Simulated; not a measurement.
# Geometry relaxation, with input and output: ZnSe (part 1 of 3)

System: ZnSe (P1, 8 atoms in the cell).
Method: DFT, PBEsol, plane waves, PAW, no spin polarisation.

The structure was built on a prototype by a generator. Figures and captions count atoms from 1; the log counts them from 0 in places.

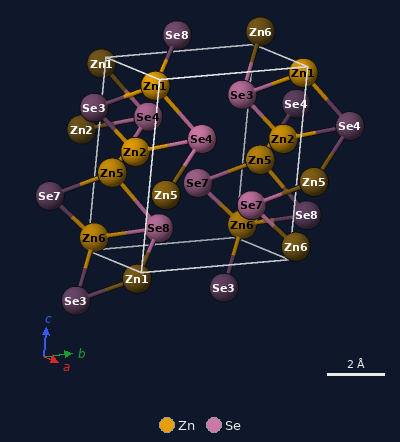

**Figure 1.** The input geometry (ball-and-stick view of the cell of the calculation, set on other vectors, seen slightly off an axis; neighbours outside the cell are drawn fainter; atoms are numbered from 1 in the order of the input). An atom can appear more than once, as a periodic image.

## Results in brief

```csv
quantity,value
outcome,converged
space group (tolerance 0.01 Å),P1 (1) → P4/nmm (129)
electrons treated,112
free energy,−34824.5120 eV
Fermi energy,7.755 eV
band gap,1.71 eV
pressure,0.00 GPa
final volume,179.23 Å³
largest force (length of the vector) at the end,under 0.001 eV/Å
final cell,"a = 5.694 Å, b = 8.051 Å, c = 5.531 Å, α = 90.00°, β = 90.00°, γ = 44.98°"
hardware,"2 threads of Intel Xeon @ 2.50GHz (Skylake/Cascade Lake), 189 GiB of memory available, shared host"
wall time,16 min (CPU time 32 min)
peak memory,0.86 GiB
```

## Input file
```yaml
crystal:
  lattice:
    - [4.4413967384, -1.993568704, 0.638618359]
    - [8.8636303456, 3.9569122131, 1.3171520488]
    - [-0.7765046337, 0.030292684, 5.6628730471]
  atoms:
    - { symbol: Zn, position: [0.1502097768, 0.0596619982, 0.9451758689] }
    - { symbol: Zn, position: [0.8680120486, 0.4042124602, 0.0153196768] }
    - { symbol: Se, position: [0.3082593476, 0.1861079423, 0.2388256013] }
    - { symbol: Se, position: [0.6437244301, 0.3247046338, 0.6849894241] }
    - { symbol: Zn, position: [0.1817123665, 0.570277863, 0.9766953508] }
    - { symbol: Zn, position: [0.8905024986, 0.9069923685, 0.0403784289] }
    - { symbol: Se, position: [0.3192368141, 0.7009993917, 0.2838925968] }
    - { symbol: Se, position: [0.6163805743, 0.8398121965, 0.7356495849] }
kpoints:
  mp_grid: { grid: [6, 4, 4] }
hamiltonian:
  xc: pbesol
scf:
  occupations: { method: fermi_dirac, width: 0.05 }
relax:
  f_tol: 0.01
  cell: {}
  max_steps: 120
output:
  write_density: true
  write_potential: true
  elf: true
  volumetric_format: npy
```

Run as:
```bash
dft run input.yaml --threads 2 --pin off --max-ram 2211MiB --backend cpu --events-out ev --progress --plain --runs-dir out
```

## The program's output
```
Engine: dft, x86_64-unknown-linux-gnu
Pseudopotentials: kind: paw
Pseudopotential: Zn, paw, valence charge 12, recommended cutoff 420 eV (normal), Zn.paw
Pseudopotential: Se, paw, valence charge 16, recommended cutoff 420 eV (normal), Se.paw
Functional definition: PBEsol
  exchange = pbesol_x
  correlation = pbesol_c
Crystal: 8 atoms, lattice volume = 203.580 Å³
Basis set: ecut = 420 eV, 3995 PW (Γ), exchange–correlation on 72×144×80 points (8 copies of the dense FFT grid, shifted against one another)
Bands: 68, of which v1, the nominal top of the filled ones, is band 56 counted from 1 (55 counted from 0)
Symmetry: 1 space group operations
Space group: P1 (ITA 1), of the structure as read, at distance tolerance 5.9e-5 Å
k-points: 52 of 96 (time reversal used)
Non-local potential: Zn, projectors of the file, l = 0: 2, l = 1: 2, l = 2: 3, l = 3: 1
Non-local potential: Se, projectors of the file, l = 0: 2, l = 1: 2, l = 2: 3, l = 3: 1
PAW form: soft (Blöchl's): semilocal exchange-correlation on the pseudo side does not see the compensation charge
PAW frozen core: Zn, regenerated for the run's functional, and the local potential with it (the file was generated under x = pbe(κ = 0.804, μ = 0.2195149727645171), c = pbe(β = 0.06672455060314922))
PAW frozen core: Se, regenerated for the run's functional, and the local potential with it (the file was generated under x = pbe(κ = 0.804, μ = 0.2195149727645171), c = pbe(β = 0.06672455060314922))
PAW one-centre angular grid: Zn, 590 points (default); XC on 64 Gauss nodes
PAW one-centre angular grid: Se, 590 points (default); XC on 64 Gauss nodes
Initial density: superposition of atomic densities (neutral atoms: chi_scale 0, normalization atom), corrected by the library's trained network
Initial wavefunctions: pseudopotential atomic-orbital guess
Functional: x = pbesol(κ = 0.804, μ = 0.12345679012345678), c = pbesol(β = 0.046)
SCF iter   1: F=—  HF=-34821.191130 eV  |F-HF|=—  |Δ(HF+E_count)|=         —  Δρ=3.02e-3  dr2=1.56e-2  ethr=1.77e-3  ⟨swp⟩=6.1  Hψ=14155  notcnv=0  defer=46
preconditioner: auto → Resta (q_TF=auto, 2.470 Å⁻¹)  ε∞=5.3  [insulator: Δε(μ)=0.553 eV  Ē_g=10.705 eV  σ=0.050 eV  W_gap=0.99  n_scr=46 (ndim 8)  ℏωp=22.1 eV  f_vac=0.155  D(μ)=0.01/eV (n_scr^D=0)  ε∞_Penn≈5.3]
SCF iter   2: F=—  HF=-34821.187040 eV  |F-HF|=—  |Δ(HF+E_count)|=   4.09e-3  Δρ=1.28e-3  dr2=5.41e-3  ethr=1.39e-5  ⟨swp⟩=2.0  Hψ=5984  notcnv=0  defer=197
SCF iter   3: F=—  HF=-34821.186570 eV  |F-HF|=—  |Δ(HF+E_count)|=   4.70e-4  Δρ=8.87e-4  dr2=1.45e-3  ethr=4.83e-6  ⟨swp⟩=2.0  Hψ=4975  notcnv=0  defer=197
SCF iter   4: F=—  HF=-34821.186694 eV  |F-HF|=—  |Δ(HF+E_count)|=   1.24e-4  Δρ=2.48e-4  dr2=1.72e-4  ethr=1.29e-6  ⟨swp⟩=2.0  Hψ=4997  notcnv=0  defer=197
SCF iter   5: F=—  HF=-34821.186801 eV  |F-HF|=—  |Δ(HF+E_count)|=   1.07e-4  Δρ=9.98e-5  dr2=3.88e-5  ethr=1.54e-7  ⟨swp⟩=2.8  Hψ=5165  notcnv=0  defer=197
SCF iter   6: F=—  HF=-34821.186811 eV  |F-HF|=—  |Δ(HF+E_count)|=   9.55e-6  Δρ=5.88e-5  dr2=7.17e-6  ethr=3.46e-8  ⟨swp⟩=2.0  Hψ=5165  notcnv=0  defer=197
SCF iter   7: F=—  HF=-34821.186816 eV  |F-HF|=—  |Δ(HF+E_count)|=   5.47e-6  Δρ=4.93e-5  dr2=3.60e-6  ethr=6.41e-9  ⟨swp⟩=2.0  Hψ=5704  notcnv=0  defer=197
SCF iter   8: F=—  HF=-34821.186816 eV  |F-HF|=—  |Δ(HF+E_count)|=   8.74e-8  Δρ=9.87e-6  dr2=3.18e-7  ethr=3.22e-9  ⟨swp⟩=2.0  Hψ=4973  notcnv=0  defer=197
SCF iter   9: F=-34821.186817 eV  HF=-34821.186817 eV  |F-HF|=2.15e-8  |Δ(HF+E_count)|=   5.00e-7  Δρ=5.31e-6  dr2=8.83e-8  ethr=8.93e-11  ⟨swp⟩=8.9  Hψ=24442  notcnv=0
SCF 1 converged in 9 iterations: F = -34821.186817 eV  dr2 = 8.83e-8
  greatest PAW one-centre occupation: 1.000 electrons in one spin orbital (limit 2), on the Se atom at site 6 (counted from 0), in its partial waves of l = 2
relax step   1: F+E_penalty+E_count = -34821.18681677 eV  Δ(F+E_penalty+E_count) = +0.000e0 eV  max|allowed force component| = 2.467e0 eV/Å  Δτ_max = 0.0000 Å  P = +1.179 GPa  Ω = 203.580 Å³  (9 SCF iters, dr2 threshold 1.00e-7 eV, accepted)
Crystal: 8 atoms, lattice volume = 199.879 Å³
Basis set: ecut = 420 eV, 3919 PW (Γ), exchange–correlation on 72×144×80 points (8 copies of the dense FFT grid, shifted against one another)
Initial density: handed on by an earlier stage of this run
Initial wavefunctions: those handed on with the density
iter 1 solved again at ethr=2.01e-4 eV; its pass at ethr=3.10e-3 eV (dr2=2.25e-1 eV) is discarded
SCF iter   1: F=—  HF=-34822.269342 eV  |F-HF|=—  |Δ(HF+E_count)|=         —  Δρ=1.29e-2  dr2=2.26e-1  ethr=2.01e-4  ⟨swp⟩=1.9  Hψ=16400  notcnv=0
preconditioner: auto → Resta (q_TF=auto, 2.477 Å⁻¹)  ε∞=5.2  [insulator: Δε(μ)=0.788 eV  Ē_g=10.891 eV  σ=0.050 eV  W_gap=1.00  n_scr=46 (ndim 8)  ℏωp=22.3 eV  f_vac=0.153  D(μ)=0.00/eV (n_scr^D=0)  ε∞_Penn≈5.2]
SCF iter   2: F=—  HF=-34822.199951 eV  |F-HF|=—  |Δ(HF+E_count)|=   6.94e-2  Δρ=6.03e-3  dr2=4.92e-2  ethr=2.01e-4  ⟨swp⟩=3.4  Hψ=6782  notcnv=0
SCF iter   3: F=—  HF=-34822.187878 eV  |F-HF|=—  |Δ(HF+E_count)|=   1.21e-2  Δρ=2.35e-3  dr2=7.97e-3  ethr=4.39e-5  ⟨swp⟩=2.2  Hψ=6669  notcnv=0
SCF iter   4: F=—  HF=-34822.184614 eV  |F-HF|=—  |Δ(HF+E_count)|=   3.26e-3  Δρ=7.79e-4  dr2=1.64e-3  ethr=7.12e-6  ⟨swp⟩=2.0  Hψ=5793  notcnv=0
SCF iter   5: F=—  HF=-34822.184736 eV  |F-HF|=—  |Δ(HF+E_count)|=   1.21e-4  Δρ=1.95e-4  dr2=1.98e-4  ethr=1.46e-6  ⟨swp⟩=2.0  Hψ=5750  notcnv=0
SCF iter   6: F=—  HF=-34822.184735 eV  |F-HF|=—  |Δ(HF+E_count)|=   7.52e-7  Δρ=1.12e-4  dr2=4.96e-5  ethr=1.77e-7  ⟨swp⟩=2.0  Hψ=6220  notcnv=0
SCF iter   7: F=—  HF=-34822.184752 eV  |F-HF|=—  |Δ(HF+E_count)|=   1.71e-5  Δρ=8.12e-5  dr2=1.25e-5  ethr=4.43e-8  ⟨swp⟩=2.0  Hψ=6220  notcnv=0
SCF iter   8: F=—  HF=-34822.184757 eV  |F-HF|=—  |Δ(HF+E_count)|=   4.79e-6  Δρ=4.25e-5  dr2=3.25e-6  ethr=1.12e-8  ⟨swp⟩=2.0  Hψ=4972  notcnv=0
SCF iter   9: F=-34822.184759 eV  HF=-34822.184758 eV  |F-HF|=8.90e-7  |Δ(HF+E_count)|=   1.08e-6  Δρ=1.12e-5  dr2=4.02e-7  ethr=7.14e-10  ⟨swp⟩=7.0  Hψ=25821  notcnv=0
SCF 2 converged in 9 iterations: F = -34822.184759 eV  dr2 = 4.02e-7
relax step   2: F+E_penalty+E_count = -34822.18475877 eV  Δ(F+E_penalty+E_count) = -9.979e-1 eV  max|allowed force component| = 1.153e0 eV/Å  Δτ_max = 0.1944 Å  P = +1.190 GPa  Ω = 199.879 Å³  energy of the carried Pulay correction = +1.025e-3 eV  (9 SCF iters, dr2 threshold 8.00e-7 eV, accepted)
[... from here on the SCF iterations and repeated set-up lines of each step are left out, up to the last step ...]
SCF 3 converged in 8 iterations: F = -34822.502409 eV  dr2 = 6.60e-7
relax step   3: F+E_penalty+E_count = -34822.50240930 eV  Δ(F+E_penalty+E_count) = -3.177e-1 eV  max|allowed force component| = 2.428e-1 eV/Å  Δτ_max = 0.1541 Å  P = +0.129 GPa  Ω = 201.946 Å³  energy of the carried Pulay correction = +4.502e-4 eV  (8 SCF iters, dr2 threshold 8.00e-7 eV, accepted)
SCF 4 converged in 8 iterations: F = -34822.824203 eV  dr2 = 3.58e-7
relax step   4: F+E_penalty+E_count = -34822.82420270 eV  Δ(F+E_penalty+E_count) = -3.218e-1 eV  max|allowed force component| = 5.499e-1 eV/Å  Δτ_max = 0.1412 Å  P = -0.492 GPa  Ω = 201.019 Å³  energy of the carried Pulay correction = +7.071e-4 eV  (8 SCF iters, dr2 threshold 8.00e-7 eV, accepted)
SCF 5 converged in 8 iterations: F = -34823.272050 eV  dr2 = 7.51e-7
relax step   5: F+E_penalty+E_count = -34823.27205027 eV  Δ(F+E_penalty+E_count) = -4.478e-1 eV  max|allowed force component| = 8.663e-1 eV/Å  Δτ_max = 0.1275 Å  P = -0.685 GPa  Ω = 197.439 Å³  energy of the carried Pulay correction = +1.711e-3 eV  (8 SCF iters, dr2 threshold 8.00e-7 eV, accepted)
SCF 6 converged in 8 iterations: F = -34823.762858 eV  dr2 = 6.90e-7
relax step   6: F+E_penalty+E_count = -34823.76285792 eV  Δ(F+E_penalty+E_count) = -4.908e-1 eV  max|allowed force component| = 1.033e0 eV/Å  Δτ_max = 0.1244 Å  P = -0.406 GPa  Ω = 192.214 Å³  energy of the carried Pulay correction = +3.208e-3 eV  (8 SCF iters, dr2 threshold 8.00e-7 eV, accepted)
SCF 7 converged in 9 iterations: F = -34824.309453 eV  dr2 = 2.35e-7
relax step   7: F+E_penalty+E_count = -34824.30945291 eV  Δ(F+E_penalty+E_count) = -5.466e-1 eV  max|allowed force component| = 5.614e-1 eV/Å  Δτ_max = 0.1828 Å  P = +1.419 GPa  Ω = 182.904 Å³  energy of the carried Pulay correction = +5.977e-3 eV  (9 SCF iters, dr2 threshold 8.00e-7 eV, accepted)
SCF 8 converged in 8 iterations: F = -34824.451331 eV  dr2 = 2.51e-7
relax step   8: F+E_penalty+E_count = -34824.45133067 eV  Δ(F+E_penalty+E_count) = -1.419e-1 eV  max|allowed force component| = 1.013e-1 eV/Å  Δτ_max = 0.2000 Å  P = -0.311 GPa  Ω = 185.365 Å³  energy of the carried Pulay correction = +5.232e-3 eV  (8 SCF iters, dr2 threshold 8.00e-7 eV, accepted)
SCF 9 converged in 6 iterations: F = -34824.469099 eV  dr2 = 4.51e-7
relax step   9: F+E_penalty+E_count = -34824.46909878 eV  Δ(F+E_penalty+E_count) = -1.777e-2 eV  max|allowed force component| = 2.397e-2 eV/Å  Δτ_max = 0.0580 Å  P = -0.101 GPa  Ω = 182.906 Å³  energy of the carried Pulay correction = +5.976e-3 eV  (6 SCF iters, dr2 threshold 8.00e-7 eV, accepted)
SCF 10 converged in 7 iterations: F = -34824.474512 eV  dr2 = 7.22e-8
relax step  10: F+E_penalty+E_count = -34824.47451203 eV  Δ(F+E_penalty+E_count) = -5.413e-3 eV  max|allowed force component| = 2.371e-2 eV/Å  Δτ_max = 0.0309 Å  P = -0.039 GPa  Ω = 180.548 Å³  energy of the carried Pulay correction = +6.699e-3 eV  (7 SCF iters, dr2 threshold 1.92e-7 eV, accepted)
SCF 11 converged in 8 iterations: F = -34824.476332 eV  dr2 = 1.55e-9
relax step  11: F+E_penalty+E_count = -34824.47633201 eV  Δ(F+E_penalty+E_count) = -1.820e-3 eV  max|allowed force component| = 9.609e-3 eV/Å  Δτ_max = 0.0200 Å  P = -0.028 GPa  Ω = 178.756 Å³  energy of the carried Pulay correction = +7.254e-3 eV  (8 SCF iters, dr2 threshold 3.51e-8 eV, accepted)
SCF 12 converged in 6 iterations: F = -34824.476562 eV  dr2 = 1.99e-9
relax step  12: F+E_penalty+E_count = -34824.47656218 eV  Δ(F+E_penalty+E_count) = -2.302e-4 eV  max|allowed force component| = 8.958e-4 eV/Å  Δτ_max = 0.0044 Å  P = -0.007 GPa  Ω = 178.445 Å³  energy of the carried Pulay correction = +7.350e-3 eV  (6 SCF iters, dr2 threshold 1.75e-8 eV, accepted)
SCF 13 converged in 10 iterations: F = -34824.504966 eV  dr2 = 2.04e-11
relax step  13: F+E_penalty+E_count = -34824.50496611 eV  Δ(F+E_penalty+E_count) = -2.840e-2 eV  max|allowed force component| = 2.432e-3 eV/Å  Δτ_max = 0.0000 Å  P = +0.274 GPa  Ω = 178.445 Å³  stress off target by 8.33e-1 GPa  SCF on the basis re-selected at this cell (its energy is not comparable with the rows above)  (10 SCF iters)
SCF 14 converged in 5 iterations: F = -34824.511196 eV  dr2 = 7.74e-7
relax step  14: F+E_penalty+E_count = -34824.51119629 eV  Δ(F+E_penalty+E_count) = -6.230e-3 eV  max|allowed force component| = 2.726e-3 eV/Å  Δτ_max = 0.0041 Å  P = +0.037 GPa  Ω = 179.168 Å³  energy of the carried Pulay correction = -2.486e-4 eV  (5 SCF iters, dr2 threshold 8.00e-7 eV, accepted)
SCF 15 converged in 6 iterations: F = -34824.511766 eV  dr2 = 7.70e-9
relax step  15: F+E_penalty+E_count = -34824.51176617 eV  Δ(F+E_penalty+E_count) = -5.699e-4 eV  max|allowed force component| = 3.480e-4 eV/Å  Δτ_max = 0.0008 Å  P = +0.001 GPa  Ω = 179.227 Å³  energy of the carried Pulay correction = -2.656e-4 eV  (6 SCF iters, dr2 threshold 9.40e-8 eV, accepted)
iter 1 solved again at ethr=4.32e-7 eV; its pass at ethr=3.10e-3 eV (dr2=4.84e-4 eV) is discarded
SCF iter   1: F=—  HF=-34824.509959 eV  |F-HF|=—  |Δ(HF+E_count)|=         —  Δρ=3.49e-4  dr2=4.92e-6  ethr=4.32e-7  ⟨swp⟩=3.0  Hψ=22530  notcnv=0
preconditioner: auto → Resta (q_TF=auto, 2.523 Å⁻¹)  ε∞=5.6  [insulator: Δε(μ)=1.714 eV  Ē_g=10.999 eV  σ=0.050 eV  W_gap=1.00  n_scr=48 (ndim 8)  ℏωp=23.5 eV  f_vac=0.118  D(μ)=0.00/eV (n_scr^D=0)  ε∞_Penn≈5.6]
SCF iter   2: F=—  HF=-34824.511497 eV  |F-HF|=—  |Δ(HF+E_count)|=   1.54e-3  Δρ=1.77e-4  dr2=1.20e-6  ethr=4.39e-9  ⟨swp⟩=2.0  Hψ=5489  notcnv=0
SCF iter   3: F=—  HF=-34824.512015 eV  |F-HF|=—  |Δ(HF+E_count)|=   5.18e-4  Δρ=7.99e-6  dr2=1.23e-8  ethr=1.07e-9  ⟨swp⟩=2.0  Hψ=5390  notcnv=0
SCF iter   4: F=—  HF=-34824.512016 eV  |F-HF|=—  |Δ(HF+E_count)|=   9.85e-7  Δρ=1.21e-6  dr2=2.48e-9  ethr=1.10e-11  ⟨swp⟩=2.0  Hψ=6448  notcnv=0
SCF iter   5: F=—  HF=-34824.512016 eV  |F-HF|=—  |Δ(HF+E_count)|=   8.79e-9  Δρ=7.07e-7  dr2=1.34e-9  ethr=2.22e-12  ⟨swp⟩=2.0  Hψ=6373  notcnv=0
SCF iter   6: F=—  HF=-34824.512016 eV  |F-HF|=—  |Δ(HF+E_count)|=   1.56e-9  Δρ=3.71e-7  dr2=4.48e-10  ethr=1.20e-12  ⟨swp⟩=2.0  Hψ=5200  notcnv=0
SCF iter   7: F=—  HF=-34824.512016 eV  |F-HF|=—  |Δ(HF+E_count)|=  3.93e-10  Δρ=1.58e-7  dr2=9.11e-11  ethr=1.00e-12  ⟨swp⟩=2.0  Hψ=3932  notcnv=0
SCF iter   8: F=-34824.512016 eV  HF=-34824.512016 eV  |F-HF|=7.28e-12  |Δ(HF+E_count)|=  1.09e-10  Δρ=3.02e-8  dr2=1.28e-12  ethr=1.00e-12  ⟨swp⟩=5.8  Hψ=15536  notcnv=0
SCF 16 converged in 8 iterations: F = -34824.512016 eV  dr2 = 1.28e-12
relax step  16: F+E_penalty+E_count = -34824.51201586 eV  Δ(F+E_penalty+E_count) = -2.497e-4 eV  max|allowed force component| = 4.213e-4 eV/Å  Δτ_max = 0.0000 Å  P = +0.002 GPa  Ω = 179.227 Å³  stress off target by 1.33e-2 GPa  SCF on the basis re-selected at this cell (its energy is not comparable with the rows above)  (8 SCF iters)
```

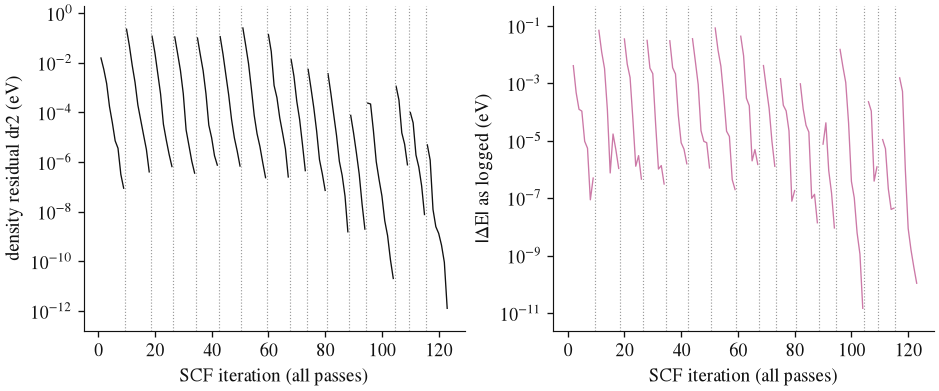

**Figure 2.** Convergence of the self-consistent field: density residual dr2 and size of the energy change against the SCF iteration. The dotted lines part the SCF passes of the relaxation: geometry steps, rejected trials and re-solves on a re-selected basis. The 16 passes take 5 to 10 iterations each, 123 in all.
